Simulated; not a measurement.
Field-gradient calculation of WO2 (part 1 of 2)

WO2 (P2₁/c, 12 atoms in the cell), computed with DFT, r2SCAN, plane-wave PAW, default files, scalar-relativistic, frozen cores, spin-polarised.

It belongs to a series of runs on one base structure; here: functional r2SCAN at the relaxed positions. Figures and captions count atoms from 1; the log counts them from 0 in places.

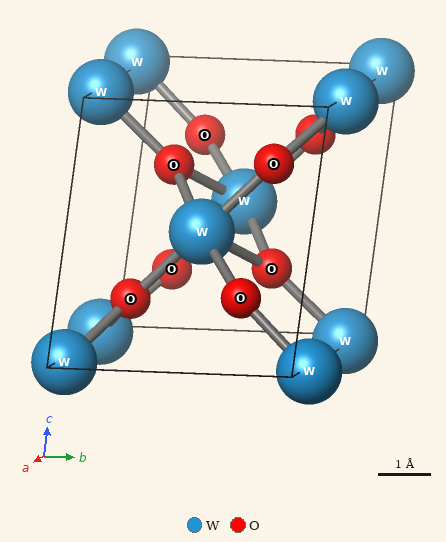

**Figure 1.** The structure as given in the input (ball-and-stick view of the cell of the calculation, seen slightly off an axis).

Key numbers:

- outcome: converged
- space group (tolerance 0.01 Å): P2₁/c (14)
- electrons treated: 104
- free energy: −46142.2107 eV
- Fermi energy: 14.302 eV
- net moment of the cell: 0.00 μB
- integrated absolute moment: 0.00 μB
- pressure: −0.56 GPa
- field gradient V_zz (10²¹ V/m²): W 6.88, W 6.88, W 6.88, W 6.88, O 3.48, O 3.48, O 3.48, O 3.48 (the first 8 of 12 sites)
- largest force (length of the vector), held atoms and coordinates included: 0.565 eV/Å
- hardware: 4 threads of Intel Xeon (Granite Rapids), 64 GiB of memory available, shared host
- wall time: 2.4 min (CPU time 8.7 min)
- peak memory: 2.7 GiB

Warnings of the run: the field gradients leave out spin–orbit coupling; starting moments were lost or changed; no lower state was ruled out. Spin–orbit coupling is left out, which matters for W.

The input:
```yaml
crystal:
  lattice:
    - [5.5769, 0.0, 0.0]
    - [0.0, 4.8986, 0.0]
    - [-2.8900489352, 0.0, 4.8716572655]
  atoms:
    - { symbol: W, position: [0.2304166323, 0.9933541957, 0.0144174713], spin: 2.0 }
    - { symbol: W, position: [0.7695833677, 0.4933541957, 0.4855825287], spin: 2.0 }
    - { symbol: W, position: [0.7695833677, 0.0066458043, 0.9855825287], spin: 2.0 }
    - { symbol: W, position: [0.2304166323, 0.5066458043, 0.5144174713], spin: 2.0 }
    - { symbol: O, position: [0.1134803462, 0.219991887, 0.2350890137] }
    - { symbol: O, position: [0.8865196538, 0.719991887, 0.2649109863] }
    - { symbol: O, position: [0.8865196538, 0.780008113, 0.7649109863] }
    - { symbol: O, position: [0.1134803462, 0.280008113, 0.7350890137] }
    - { symbol: O, position: [0.3906272388, 0.6983194248, 0.2974873927] }
    - { symbol: O, position: [0.6093727612, 0.1983194248, 0.2025126073] }
    - { symbol: O, position: [0.6093727612, 0.3016805752, 0.7025126073] }
    - { symbol: O, position: [0.3906272388, 0.8016805752, 0.7974873927] }
magnetization:
  spin_polarized: true
kpoints:
  mp_grid: { grid: [8, 8, 8] }
scf:
  occupations: { method: fermi_dirac, width: 0.05 }
hamiltonian:
  xc: r2scan
  pseudopotentials: { kind: paw, frozen_core: stored }
output:
  forces: true
  stress: true
  populations: true
  efg: { quadrupole_moments_barn: { O: -0.02558 } }
  write_density: true
  write_potential: true
  elf: true
  volumetric_format: npy
```

Command:
```bash
dft run input.yaml --threads 4 --pin off --max-ram 8192MiB --backend cpu --events-out ev --progress --plain --runs-dir out
```

Output:
```
W: output.efg is read without spin–orbit coupling, which moves field gradients at and beside such atoms by some per cent and up to a factor of two; PAW files take it under magnetization.noncollinear and magnetization.spin_orbit
Engine: dft, x86_64-unknown-linux-gnu
Pseudopotentials: kind: paw
Pseudopotential: W, paw, valence charge 14, recommended cutoff 500 eV (meta_gga), W.paw
Pseudopotential: O, paw, valence charge 6, recommended cutoff 500 eV (meta_gga), O.paw
Functional definition: r2SCAN
  parameter k0 = 0.174
  parameter k1 = 0.065
  parameter a1 = 4.9479
  exchange = r2scan_x(k0 = k0, k1 = k1, a1 = a1)
  correlation = r2scan_c
Crystal: 12 atoms, lattice volume = 133.089 Å³
Basis set: ecut = 500 eV, 3379 PW (Γ), exchange–correlation on 180×144×180 points (64 copies of the dense FFT grid, shifted against one another)
Bands: 68, of which v1, the nominal top of the filled ones, is band 52 counted from 1 (51 counted from 0)
Symmetry: 4 space group operations
Space group: P21/c (ITA 14), of the structure as read, at distance tolerance 5.1e-5 Å
Magnetic group: BNS 14.75 (UNI 82), of the structure as read, at distance tolerance 5.1e-5 Å
k-points: 170 of 512
Non-local potential: W, projectors of the file, l = 0: 3, l = 1: 2, l = 2: 2, l = 3: 1
Non-local potential: O, projectors of the file, l = 0: 2, l = 1: 2, l = 2: 1
PAW form: soft (Blöchl's): semilocal exchange-correlation on the pseudo side does not see the compensation charge
PAW frozen core: W, as the file was generated: the input asks for it (`frozen_core: stored`)
PAW frozen core: O, as the file was generated: the input asks for it (`frozen_core: stored`)
PAW one-centre angular grid: W, 590 points (default); XC on 160 Gauss nodes
PAW one-centre angular grid: O, 302 points (default); XC on 160 Gauss nodes
Initial density: superposition of atomic densities (chi_scale 0.1, normalization cell, long waves kept (reshape's long-wave potential 0.00 eV rms))
Starting moments: Σ|m| = 8 μB on 4 of 12 sites
Initial wavefunctions: pseudopotential atomic-orbital guess
Functional: x = r2scan, c = r2scan; τ floored in thin density (d = 2e-4 eV/Å³)
SCF iter   1: F=—  HF=-46141.485707 eV  |F-HF|=—  |Δ(HF+E_count)|=         —  Δρ=6.46e-2 (↑6.38e-2 ↓6.46e-2)  dr2=1.77e1  dr2_τ=6.77e-1  dr2_m=9.24e-1  M=3.571 μB ∫|m|=4.317 μB  β_m=0.54  ethr=3.10e-3  ⟨swp⟩=6.0  Hψ=88830  notcnv=0  defer=51
Mixer restart at iter 1: flushing history
preconditioner: auto → Kerker (q_TF=auto, 2.618 Å⁻¹)  [metal: Δε(μ)=0.003 eV  Ē_g=13.804 eV  σ=0.050 eV  W_gap=0.02  n_scr=44 (ndim 8)  ℏωp=27.3 eV  f_vac=0.000  D(μ)=4.15/eV (n_scr^D=26)]
spin=Collinear: Kerker preconditioning applied to the charge; magnetization (m = ρ↑ − ρ↓) channel mixes plain (no charge-response kernel on spin).
SCF iter   2: F=—  HF=-46140.371816 eV  |F-HF|=—  |Δ(HF+E_count)|=    1.11e0  Δρ=3.87e-2 (↑3.87e-2 ↓3.65e-2)  dr2=6.11e0  dr2_τ=7.59e-2  dr2_m=2.74e-1  M=3.103 μB ∫|m|=3.791 μB  β_m=1.00  ethr=3.10e-3  ⟨swp⟩=2.2  Hψ=42327  notcnv=0  defer=1989  κ⁻¹=1.0e0(r=1)
SCF iter   3: F=—  HF=-46140.568742 eV  |F-HF|=—  |Δ(HF+E_count)|=   1.97e-1  Δρ=1.98e-2 (↑1.98e-2 ↓1.81e-2)  dr2=9.72e-1  dr2_τ=2.62e-2  dr2_m=4.92e-2  M=1.851 μB ∫|m|=2.494 μB  β_m=1.00  ethr=3.10e-3  ⟨swp⟩=2.6  Hψ=42757  notcnv=0  defer=2005  κ⁻¹=7.4e-2(r=2)
SCF iter   4: F=—  HF=-46141.206312 eV  |F-HF|=—  |Δ(HF+E_count)|=   6.38e-1  Δρ=1.37e-2 (↑1.37e-2 ↓1.34e-2)  dr2=5.30e-1  dr2_τ=1.21e-2  dr2_m=2.17e-2  M=1.004 μB ∫|m|=1.671 μB  β_m=0.30  ethr=9.35e-4  ⟨swp⟩=2.0  Hψ=28477  notcnv=0  defer=1994  κ⁻¹=6.6e-3(r=3)
SCF iter   5: F=—  HF=-46142.075339 eV  |F-HF|=—  |Δ(HF+E_count)|=   8.69e-1  Δρ=5.90e-3 (↑5.90e-3 ↓4.40e-3)  dr2=7.26e-2  dr2_τ=3.23e-3  dr2_m=2.19e-2  M=-0.009 μB ∫|m|=0.462 μB  β_m=0.30  ethr=5.10e-4  ⟨swp⟩=2.6  Hψ=44738  notcnv=0  defer=1994  κ⁻¹=9.8e-4(r=4)
SCF iter   6: F=—  HF=-46142.235854 eV  |F-HF|=—  |Δ(HF+E_count)|=         —  Δρ=3.76e-3 (↑3.76e-3 ↓3.64e-3)  dr2=4.96e-2  dr2_τ=2.43e-3  dr2_m=1.07e-2  M=-0.117 μB ∫|m|=0.223 μB  β_m=1.00  ethr=6.98e-5  ⟨swp⟩=3.1  Hψ=43551  notcnv=0  defer=2725
Mixer restart at iter 6: flushing history
SCF iter   7: F=—  HF=-46142.228720 eV  |F-HF|=—  |Δ(HF+E_count)|=   7.13e-3  Δρ=2.42e-3 (↑2.42e-3 ↓1.81e-3)  dr2=3.57e-2  dr2_τ=2.28e-4  dr2_m=1.34e-3  M=-0.083 μB ∫|m|=0.110 μB  β_m=0.63  ethr=4.77e-5  ⟨swp⟩=2.0  Hψ=25460  notcnv=0  defer=2721  κ⁻¹=1.0e0(r=1)
SCF iter   8: F=—  HF=-46142.212310 eV  |F-HF|=—  |Δ(HF+E_count)|=   1.64e-2  Δρ=1.58e-3 (↑1.58e-3 ↓1.26e-3)  dr2=1.78e-2  dr2_τ=7.44e-5  dr2_m=5.79e-4  M=-0.039 μB ∫|m|=0.081 μB  β_m=0.58  ethr=3.43e-5  ⟨swp⟩=2.8  Hψ=38185  notcnv=0  defer=2721  κ⁻¹=1.1e-1(r=2)
SCF iter   9: F=—  HF=-46142.210602 eV  |F-HF|=—  |Δ(HF+E_count)|=   1.71e-3  Δρ=1.10e-3 (↑1.03e-3 ↓1.10e-3)  dr2=2.80e-3  dr2_τ=3.35e-5  dr2_m=1.10e-3  M=0.013 μB ∫|m|=0.113 μB  β_m=0.76  ethr=1.71e-5  ⟨swp⟩=2.3  Hψ=35088  notcnv=0  defer=2721  κ⁻¹=2.3e-2(r=3)
SCF iter  10: F=—  HF=-46142.212239 eV  |F-HF|=—  |Δ(HF+E_count)|=   1.64e-3  Δρ=6.19e-4 (↑6.19e-4 ↓3.77e-4)  dr2=5.39e-4  dr2_τ=1.00e-5  dr2_m=2.10e-4  M=0.023 μB ∫|m|=0.043 μB  β_m=1.00  ethr=2.70e-6  ⟨swp⟩=2.0  Hψ=38180  notcnv=0  defer=2719  κ⁻¹=5.0e-3(r=4)
SCF iter  11: F=—  HF=-46142.210727 eV  |F-HF|=—  |Δ(HF+E_count)|=   1.51e-3  Δρ=2.02e-4 (↑2.02e-4 ↓2.00e-4)  dr2=1.51e-4  dr2_τ=2.88e-6  dr2_m=1.22e-5  M=0.012 μB ∫|m|=0.025 μB  β_m=0.72  ethr=5.18e-7  ⟨swp⟩=2.0  Hψ=40890  notcnv=0  defer=2719  κ⁻¹=1.3e-3(r=5)
SCF iter  12: F=—  HF=-46142.210591 eV  |F-HF|=—  |Δ(HF+E_count)|=   1.35e-4  Δρ=1.90e-4 (↑1.02e-4 ↓1.90e-4)  dr2=6.93e-5  dr2_τ=8.37e-7  dr2_m=1.27e-5  M=0.005 μB ∫|m|=0.023 μB  β_m=0.30  ethr=1.46e-7  ⟨swp⟩=2.0  Hψ=37379  notcnv=0  defer=2718  κ⁻¹=6.0e-4(r=6)
SCF iter  13: F=—  HF=-46142.210708 eV  |F-HF|=—  |Δ(HF+E_count)|=   1.17e-4  Δρ=1.40e-4 (↑9.68e-5 ↓1.40e-4)  dr2=1.53e-5  dr2_τ=3.24e-7  dr2_m=1.47e-5  M=-0.002 μB ∫|m|=0.011 μB  β_m=0.32  ethr=6.66e-8  ⟨swp⟩=2.0  Hψ=39113  notcnv=0  defer=2718  κ⁻¹=4.5e-5(r=7)
SCF iter  14: F=—  HF=-46142.210711 eV  |F-HF|=—  |Δ(HF+E_count)|=   2.98e-6  Δρ=4.93e-5 (↑3.80e-5 ↓4.93e-5)  dr2=2.60e-6  dr2_τ=6.78e-8  dr2_m=1.91e-6  M=-0.000 μB ∫|m|=0.004 μB  β_m=0.30  ethr=1.47e-8  ⟨swp⟩=2.0  Hψ=40851  notcnv=0  defer=2718  κ⁻¹=1.4e-5(r=8)
SCF iter  15: F=—  HF=-46142.210718 eV  |F-HF|=—  |Δ(HF+E_count)|=   6.96e-6  Δρ=2.22e-5 (↑2.12e-5 ↓2.22e-5)  dr2=5.33e-7  dr2_τ=1.15e-8  dr2_m=5.05e-7  M=0.000 μB ∫|m|=0.001 μB  β_m=0.30  ethr=2.50e-9  ⟨swp⟩=2.0  Hψ=40988  notcnv=0  defer=2718  κ⁻¹=1.2e-5(r=8)
SCF iter  16: F=—  HF=-46142.210714 eV  |F-HF|=—  |Δ(HF+E_count)|=   4.15e-6  Δρ=7.65e-6 (↑7.65e-6 ↓7.48e-6)  dr2=2.04e-7  dr2_τ=2.26e-9  dr2_m=4.17e-8  M=0.000 μB ∫|m|=0.001 μB  β_m=0.35  ethr=5.12e-10  ⟨swp⟩=2.0  Hψ=39465  notcnv=0  defer=2718  κ⁻¹=3.4e-6(r=8)
SCF iter  17: F=—  HF=-46142.210714 eV  |F-HF|=—  |Δ(HF+E_count)|=   3.77e-8  Δρ=5.60e-6 (↑5.09e-6 ↓5.60e-6)  dr2=1.09e-7  dr2_τ=1.11e-9  dr2_m=2.08e-8  M=0.000 μB ∫|m|=0.000 μB  β_m=0.30  ethr=1.96e-10  ⟨swp⟩=2.3  Hψ=38750  notcnv=0  defer=2718  κ⁻¹=4.9e-6(r=8)
SCF iter  18: F=—  HF=-46142.210714 eV  |F-HF|=—  |Δ(HF+E_count)|=   6.80e-8  Δρ=2.84e-6 (↑2.84e-6 ↓2.17e-6)  dr2=1.85e-8  dr2_τ=1.94e-10  dr2_m=5.27e-9  M=-0.000 μB ∫|m|=0.000 μB  β_m=0.30  ethr=1.04e-10  ⟨swp⟩=2.0  Hψ=35381  notcnv=0  defer=2718  κ⁻¹=1.8e-6(r=8)
SCF iter  19: F=—  HF=-46142.210714 eV  |F-HF|=—  |Δ(HF+E_count)|=   1.28e-8  Δρ=1.40e-6 (↑1.40e-6 ↓1.16e-6)  dr2=4.92e-9  dr2_τ=9.90e-11  dr2_m=1.32e-9  M=-0.000 μB ∫|m|=0.000 μB  β_m=0.88  ethr=1.78e-11  ⟨swp⟩=2.0  Hψ=39454  notcnv=0  defer=2718  κ⁻¹=6.9e-6(r=8)
SCF iter  20: F=—  HF=-46142.210714 eV  |F-HF|=—  |Δ(HF+E_count)|=   1.11e-8  Δρ=5.88e-7 (↑5.31e-7 ↓5.88e-7)  dr2=1.45e-9  dr2_τ=1.85e-11  dr2_m=1.73e-10  M=-0.000 μB ∫|m|=0.000 μB  β_m=0.71  ethr=4.73e-12  ⟨swp⟩=2.0  Hψ=39462  notcnv=0  defer=2718  κ⁻¹=1.4e-5(r=8)
SCF iter  21: F=-46142.210714 eV  HF=-46142.210714 eV  |F-HF|=8.73e-10  |Δ(HF+E_count)|=   1.74e-9  Δρ=3.65e-7 (↑3.08e-7 ↓3.65e-7)  dr2=4.47e-10  dr2_τ=4.73e-12  dr2_m=4.09e-11  M=-0.000 μB ∫|m|=0.000 μB  ethr=1.39e-12  ⟨swp⟩=13.3  Hψ=152937  notcnv=0
SCF 1 converged in 21 iterations: F = -46142.210714 eV  dr2 = 4.47e-10
  greatest PAW one-centre occupation: 0.999 electrons in one spin orbital (limit 2), on the W atom at site 2 (counted from 0), in its partial waves of l = 0
```

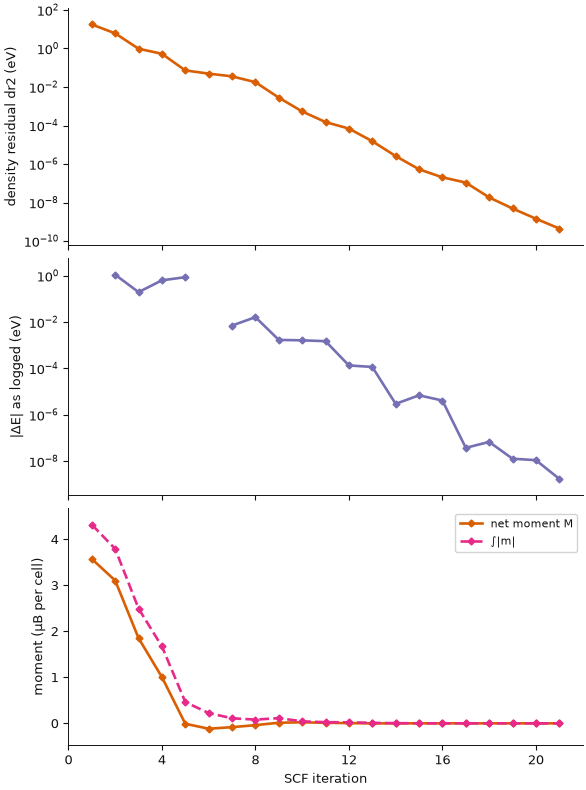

**Figure 2.** Convergence of the self-consistent field: density residual dr2, size of the energy change and magnetic moment against the SCF iteration. The residual falls at every step. The net moment goes from 3.6 to 0.0 μB per cell, and ∫|m| falls to zero.

```
WARN: the starting moments were not kept: the SCF closed with an absolute magnetisation of 2.0e-5 μB, where they sum to 8 μB in size (4 sites). That is at most 0.1 of that sum. Measured as dr2_m measures the in/out step, that magnetisation stands 3.5e-11 eV from none, at or under the dr2_threshold of 1.0e-7 eV: it is no larger than a step whose dr2_m would equal this threshold. The system may hold no moment; this SCF shows only that its start led to no more than that. To try another start: raise the starting moments (crystal.atoms[].spin, magnetization.per_species, magnetization.initial_magnetization, or on a non-collinear deck that types none of these the spinor_matrix: blocks that start its atoms; where the total moment is fixed, keep their sum and leave initial_magnetization as it is; typed ones take the place of any that the run laid by itself, positive ones on a crystal's lanthanoids without a Hubbard term where scf.initial_density.shell_occupations: [] is typed) or, if the notice of its spin-set hold's release reads "site moments contracting" or "site moments show no strong build", lengthen the hold (scf.mixing.spin_hold: { on: { confirm: 4 } }). Each may lead to a state that holds a moment. A second SCF, from the converged charge density, with the starting moments and any scf.initial_density.shell_occupations laid on it anew, would have followed, and was not run: the deck does not ask for one (magnetization.retry_lost_moments is false, the default). To let it run, set magnetization.retry_lost_moments: true and run the deck again, where that key's refused combinations let it; where memory then withholds it, that run's warning says so.
this state was not tested for a lower state beside it, because the mixer in use, unlike msr1, does not test its closes by its own steps (another_mixer; see scf.mixing.algorithm and scf.lower_state_search)
SCF converged after 21 iterations
Magnetization: -0.0000 μB (52.0000 up, 52.0000 down)
Absolute magnetization: 0.0000 μB (∫|ρ↑−ρ↓|, with the PAW one-centre terms)
Spin contamination: 0.0000 ħ² per cell (⟨S²⟩ above its minimum at these occupations)
Per-site moments (μB) at R_I (Å): [(-3.4352612716479543e-7, 0.8091319291827308), (-3.43526127135853e-7, 0.8091319291827308), (-3.4352612718801864e-7, 0.8091319291827308), (-3.435261271963396e-7, 0.8091319291827308), (1.3067769663824718e-6, 0.8091319291827308), (1.3067769662793297e-6, 0.8091319291827308), (1.3067769663486017e-6, 0.8091319291827308), (1.3067769663402864e-6, 0.8091319291827308), (-3.333432799827332e-7, 0.8246026623565533), (-3.3334327992213494e-7, 0.8246026623565533), (-3.333432799202906e-7, 0.8246026623565532), (-3.3334328001324175e-7, 0.8246026623565533)]
Free energy (F): -46142.210714 eV
Harris-Foulkes:  -46142.210714 eV  (|F-HF|=8.73e-10)
Internal energy: -46142.197644 eV  (E = F + TS)
E sigma→0 (E₀):  -46142.204179 eV
Entropy (-TS):   -0.013069 eV (-1.089 meV/atom)
Fermi energy:    14.301967 eV
--- Per-component energies (eV) ---
  E_band       = -780.371291
  E_kinetic    = 3219.325077
  E_local      = -6273.564295  (includes V_loc(G=0)·N_el)
  E_nonlocal   = 380.369766
  E_hartree    = 2247.091508
  E_xc         = -1579.861155
  E_vxc        = -1877.170483  (∫ρ·V_xc dr)
  E_paw        = -35653.897226  (= ΣΔE_a)
  E_vpaw       = -829.557329  (= ΣTr[D̂ρ^β])
  E_aug_tail   = 0.008028  (compensation charges beyond the density's cutoff)
  E_vtau       = 106.034818  (kinetic-family band-sum trace: ∫τ·v_τ [+ j·A + Jᵃ·Aᵃ] dr)
  E_ewald      = -8481.669346
  E_smearing   = -0.013069  (= −TS)
  E_closure    = -0.000000  (closes the sum)
  Σ components = -46142.210714   (vs F -46142.210714, Δ=0.00e0)
```
